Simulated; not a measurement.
## AlCu: a changed input and its effect

System: AlCu (2 atoms in the cell).
Method of run 1: DFT, LDA, all-electron LAPW, scalar-relativistic, no spin polarisation.

Its volume is 0.55 times that of the source entry. Text and figures count atoms from 1; the logs count them from 0 in places.

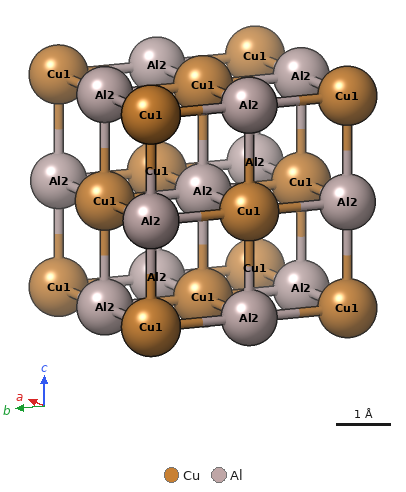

The input geometry (ball-and-stick view of the cell 4 times as large as that of the calculation, set on its symmetry axes, seen at an oblique angle; atoms are numbered from 1 in the order of the input). Near neighbours in the crystal (not all of them lie inside the picture): Cu has 6 Al at 2.02 Å; Al has 6 Cu at 2.02 Å.

### Input, run 1
```yaml
crystal:
  lattice:
    - [0.0, 2.0189150767, 2.0189150767]
    - [2.0189150767, 0.0, 2.0189150767]
    - [2.0189150767, 2.0189150767, 0.0]
  atoms:
    - { symbol: Cu, position: [0.0, 0.0, 0.0] }
    - { symbol: Al, position: [0.5, 0.5, 0.5] }
kpoints:
  mp_grid: { grid: [14, 14, 14] }
  band_path:
    path:
      - [0.0, 0.0, 0.0]
      - [0.5, 0.0, 0.5]
      - [0.625, 0.25, 0.625]
      - [0.375, 0.375, 0.75]
      - [0.0, 0.0, 0.0]
      - [0.5, 0.5, 0.5]
      - [0.5, 0.25, 0.75]
      - [0.5, 0.0, 0.5]
    npoints: 8
scf:
  occupations: { method: fermi_dirac, width: 0.08 }
hamiltonian:
  xc: lda
  pseudopotentials: { kind: all_electron, lapw: { basis_error: 0.001 } }
output:
  forces: true
  stress: true
  eigenvalues: true
  populations: true
  dos: { projected: true, de: 0.2, e_range: [-14, 8] }
```

Command:
```bash
dft run input.yaml --threads 1 --pin off --max-ram 2048MiB --backend cpu --events-out ev --progress --plain --runs-dir out
```

Hardware: 1 thread of Arm Neoverse V2, 24 GiB of memory available, shared host.

### Output, shortened to warnings, some set-up lines, iterations and results (run 1)
```
Basis set: ecut = 430.4917749484438 eV, 331 PW (Γ), exchange–correlation at level 2
Symmetry: 48 space group operations
k-points: 104 of 2744
Initial density: superposition of atomic densities (chi_scale 0.1, normalization cell, long waves kept (reshape's long-wave potential 0.00 eV rms))
[...]
SCF iter   1: F=—  HF=-51544.204038 eV  |F-HF|=—  |Δ(HF+E_count)|=         —  Δρ=9.16e-2  dr2=1.05e0  ethr=3.47e-3  ⟨swp⟩=2.0  Hψ=12598  notcnv=0
SCF iter   2: F=—  HF=-51545.514469 eV  |F-HF|=—  |Δ(HF+E_count)|=    1.31e0  Δρ=5.82e-2  dr2=4.75e-1  ethr=3.47e-3  ⟨swp⟩=3.0  Hψ=6703  notcnv=0
SCF iter   3: F=—  HF=-51542.382872 eV  |F-HF|=—  |Δ(HF+E_count)|=    3.13e0  Δρ=1.43e-2  dr2=2.97e-2  ethr=9.91e-5  ⟨swp⟩=2.0  Hψ=9998  notcnv=0
SCF iter   4: F=—  HF=-51542.251204 eV  |F-HF|=—  |Δ(HF+E_count)|=         —  Δρ=8.07e-3  dr2=6.40e-3  ethr=9.89e-5  ⟨swp⟩=3.0  Hψ=6160  notcnv=0
SCF iter   5: F=—  HF=-51542.239067 eV  |F-HF|=—  |Δ(HF+E_count)|=   1.21e-2  Δρ=1.34e-3  dr2=1.59e-4  ethr=2.13e-5  ⟨swp⟩=2.4  Hψ=5361  notcnv=0
SCF iter   6: F=—  HF=-51542.238867 eV  |F-HF|=—  |Δ(HF+E_count)|=   2.00e-4  Δρ=1.78e-4  dr2=2.49e-6  ethr=5.31e-7  ⟨swp⟩=2.1  Hψ=5321  notcnv=0
SCF iter   7: F=-51542.238866 eV  HF=-51542.238866 eV  |F-HF|=9.07e-8  |Δ(HF+E_count)|=   9.08e-7  Δρ=1.10e-5  dr2=1.15e-8  ethr=8.29e-9  ⟨swp⟩=2.1  Hψ=5326  notcnv=0
SCF 1 converged in 7 iterations: F = -51542.238866 eV  dr2 = 1.15e-8
NSCF: frozen V_eff on 57 k-points
SCF converged after 7 iterations
Free energy (F): -51542.238866 eV
Harris-Foulkes:  -51542.238866 eV  (|F-HF|=9.07e-8)
Internal energy: -51542.229150 eV  (E = F + TS)
E sigma→0 (E₀):  -51542.234008 eV
Entropy (-TS):   -0.009716 eV (-4.858 meV/atom)
Fermi energy:    24.186841 eV
--- Per-component energies (eV) ---
  E_band       = -634.608712
  E_kinetic    = 52367.464339
  E_xc         = -2264.003124
  E_electrostatic = -101645.690365  (all electrons and nuclei)
  E_smearing   = -0.009716  (= −TS)
  E_closure    = 0.000000  (closes the sum)
  E_atoms      = -51538.959164  (free atoms, spherical and without spin; not in F)
  Σ components = -51542.238866   (vs F -51542.238866, Δ=0.00e0)
  Basis errors (estimates in eV, not in F): energy 3.6e-4 per atom: plane waves 3.2e-4 (1.7e-4 summed), levels above the bands 9.9e-62, relativity 1.4e-8, radial functions 4.1e-5, core shells 4.5e-9; eigenvalues (radial functions only) 2.0e-6; not estimated: angular momenta, meshes, grids; target …
--- Forces (eV/Å), atoms counted from 1 ---
  atom   1  Cu    -0.00000000     0.00000000    -0.00000000
  atom   2  Al     0.00000000    -0.00000000    -0.00000000
  max |Σ_I F_I| component: 6.25e-31 eV/Å
--- Stress (GPa, compression-positive) ---
      209.015288       0.000000       0.000000
        0.000000     209.015288       0.000000
        0.000000       0.000000     209.015288
  P = ⅓ Tr σ = 209.0153 GPa (2090.153 kbar)
--- Löwdin populations: 2 sites ---
  site symbol       q [e]
     0     Cu     28.3401
     1     Al     13.5586
  spilling = 0.002412 (of n_electrons = 42.000000)
```

For run 2 the input was changed thus:
```diff
-  pseudopotentials: { kind: all_electron, lapw: { basis_error: 0.001 } }
+  pseudopotentials: { kind: paw }
```

How does run 2 compare with run 1?

The total energies belong to different models, so their difference says nothing on which is more stable or more accurate. The pressure goes from 209.02 to 208.64 GPa. The number of SCF iterations is the same. On the same kind of shared host run 2 took about 0.13 times as long.

### Output, shortened to warnings, some set-up lines, iterations and results (run 2)
```
Basis set: ecut = 420 eV, 331 PW (Γ)
Symmetry: 48 space group operations
k-points: 104 of 2744
Initial density: superposition of atomic densities (neutral atoms: chi_scale 0, normalization atom), corrected by the library's trained network
[...]
SCF iter   1: F=—  HF=-7062.961271 eV  |F-HF|=—  |Δ(HF+E_count)|=         —  Δρ=3.91e-2  dr2=1.32e-1  ethr=1.77e-3  ⟨swp⟩=5.3  Hψ=7605  notcnv=0
SCF iter   2: F=—  HF=-7062.942312 eV  |F-HF|=—  |Δ(HF+E_count)|=   1.90e-2  Δρ=1.61e-2  dr2=1.96e-2  ethr=6.00e-4  ⟨swp⟩=2.1  Hψ=3466  notcnv=0  defer=19
SCF iter   3: F=—  HF=-7062.929097 eV  |F-HF|=—  |Δ(HF+E_count)|=   1.32e-2  Δρ=3.66e-3  dr2=8.10e-4  ethr=8.89e-5  ⟨swp⟩=2.6  Hψ=2943  notcnv=0  defer=19
SCF iter   4: F=—  HF=-7062.929209 eV  |F-HF|=—  |Δ(HF+E_count)|=   1.12e-4  Δρ=1.44e-3  dr2=1.69e-4  ethr=3.68e-6  ⟨swp⟩=2.0  Hψ=2444  notcnv=0  defer=19
SCF iter   5: F=—  HF=-7062.929473 eV  |F-HF|=—  |Δ(HF+E_count)|=   2.65e-4  Δρ=5.10e-4  dr2=2.41e-5  ethr=7.69e-7  ⟨swp⟩=2.0  Hψ=2351  notcnv=0  defer=19
SCF iter   6: F=—  HF=-7062.929478 eV  |F-HF|=—  |Δ(HF+E_count)|=   4.34e-6  Δρ=2.22e-5  dr2=2.91e-8  ethr=4.55e-10  ⟨swp⟩=5.3  Hψ=8105  notcnv=0
SCF iter   7: F=-7062.929478 eV  HF=-7062.929478 eV  |F-HF|=6.73e-11  |Δ(HF+E_count)|=   1.70e-8  Δρ=1.98e-6  dr2=1.92e-10  ethr=1.32e-10  ⟨swp⟩=2.1  Hψ=5327  notcnv=0
SCF 1 converged in 7 iterations: F = -7062.929478 eV  dr2 = 1.92e-10
NSCF: frozen V_eff on 57 k-points
SCF converged after 7 iterations
Free energy (F): -7062.929478 eV
Harris-Foulkes:  -7062.929478 eV  (|F-HF|=6.73e-11)
Internal energy: -7062.919870 eV  (E = F + TS)
E sigma→0 (E₀):  -7062.924674 eV
Entropy (-TS):   -0.009608 eV (-4.804 meV/atom)
Fermi energy:    22.451955 eV
--- Per-component energies (eV) ---
  E_band       = -271.988079
  E_kinetic    = 348.399177
  E_local      = -4383.309680  (includes V_loc(G=0)·N_el)
  E_nonlocal   = 412.502487
  E_hartree    = 1983.077096
  E_xc         = -139.007699
  E_vxc        = -158.210962  (∫ρ·V_xc dr)
  E_paw        = -2038.738598  (= ΣΔE_a)
  E_vpaw       = -457.523875  (= ΣTr[D̂ρ^β])
  E_aug_tail   = 0.000156  (compensation charges beyond the density's cutoff)
  E_ewald      = -3246.348185
  E_core_change = 0.505377  (= ΣΔE_core)
  E_smearing   = -0.009608  (= −TS)
  E_closure    = 0.000000  (closes the sum)
  Σ components = -7062.929478   (vs F -7062.929478, Δ=0.00e0)
--- Forces (eV/Å), atoms counted from 1 ---
  atom   1  Cu    -0.00000000     0.00000000     0.00000000
  atom   2  Al     0.00000000     0.00000000     0.00000000
  max |Σ_I F_I| component: 4.11e-31 eV/Å
--- Stress (GPa, compression-positive) ---
      208.638098      -0.000000       0.000000
       -0.000000     208.638098      -0.000000
        0.000000      -0.000000     208.638098
  P = ⅓ Tr σ = 208.6381 GPa (2086.381 kbar)
--- Löwdin populations: 2 sites ---
  site symbol       q [e]
     0     Cu     18.4098
     1     Al      3.4836
  spilling = 0.004847 (of n_electrons = 22.000000)
```

### The two runs side by side

| quantity | run 1 | run 2 |
| --- | --- | --- |
| outcome | converged | converged |
| free energy per atom (eV) | −25771.1194 | −3531.4647 |
| energy per atom, smearing taken to zero (eV) | −25771.1170 | −3531.4623 |
| pressure (GPa) | 209.02 | 208.64 |
| largest force (eV/Å) | 0.000 | 0.000 |
| SCF iterations | 7 | 7 |
| irreducible k-points | 104 | 104 |
| plane waves at Γ | 331 | 331 |
| wall time (shared host) | 18 s | 2.4 s |

For both runs: The cell is under a pressure of 209 GPa at this level, so it is not at its volume of zero pressure.
